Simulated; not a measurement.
System: wurtzite GaP, space group P6_3mc (No. 186), 4 atoms in the cell, relaxed with r2SCAN; unstrained, a = 3.842 Å, c = 6.337 Å (hexagonal axes). All lengths are scaled by the strain listed, and the atoms are relaxed again with r2SCAN. Points keep the names and reduced coordinates of the unstrained primitive cell. Method: r2SCAN, built-in PAW set, no spin polarisation, no spin-orbit coupling, 12×12×4 k mesh, 500 eV cutoff.

At 0 % the lowest conduction levels at the points plotted lie 1.78 eV (M), 1.74 eV (Γ), 1.98 eV (L) and 2.43 eV (K) above the valence top at Γ.

How does each level move from −5 % to +1 %?

Answer. M rises by 0.30 eV, Γ falls by 0.49 eV, L falls by 0.04 eV and K rises by 0.69 eV. Straight lines through the points have slopes of +50 at M, −83 at Γ, −8 at L and +116 at K (meV for each 1 % of strain). Going by straight lines between the points, the lowest is the one at M up to about −0.3 % and the one at Γ beyond. With the valence top at Γ, the lowest of these transitions turns from indirect to direct near −0.3 %.

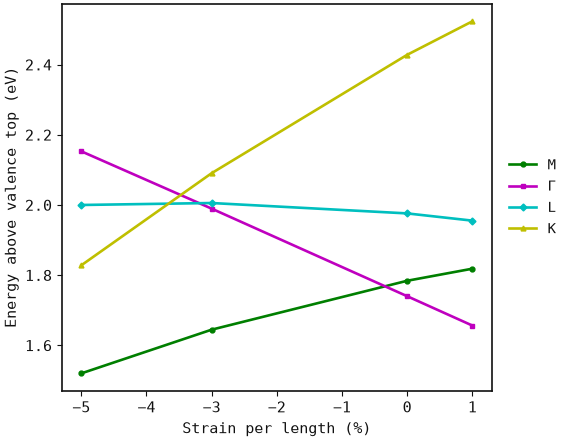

Lowest conduction level at each named k point, counted from the valence-band top at Γ. The names follow the standardised cell of this lattice; in reduced coordinates of the cell that was run, M is (0.5, 0, 0), L is (0.5, 0, 0.5) and K is (0.333, 0.333, 0).

| strain | M (eV) | Γ (eV) | L (eV) | K (eV) |
| --- | --- | --- | --- | --- |
| −5 % | 1.52 | 2.15 | 2.00 | 1.83 |
| −3 % | 1.64 | 1.99 | 2.01 | 2.09 |
| 0 % | 1.78 | 1.74 | 1.98 | 2.43 |
| +1 % | 1.82 | 1.66 | 1.96 | 2.52 |

The PAW data sets were made with another functional. LDA, GGA and most meta-GGA functionals understate gaps. The usual form of GaP is zincblende.

Timing: 4 timed runs behind this (r2SCAN single point; inputs of 4 atoms) took 7 to 12 s of wall time each, on 2 to 4 threads of Intel Xeon Platinum 8375C (Ice Lake) or Intel Xeon at 2.7 GHz. Launch command of the longest: `dft run input.yaml --threads 2 --pin off --max-ram 2211MiB --backend cpu --events-out ev --progress --plain --runs-dir out`. The hosts were shared, and the program was a development build.
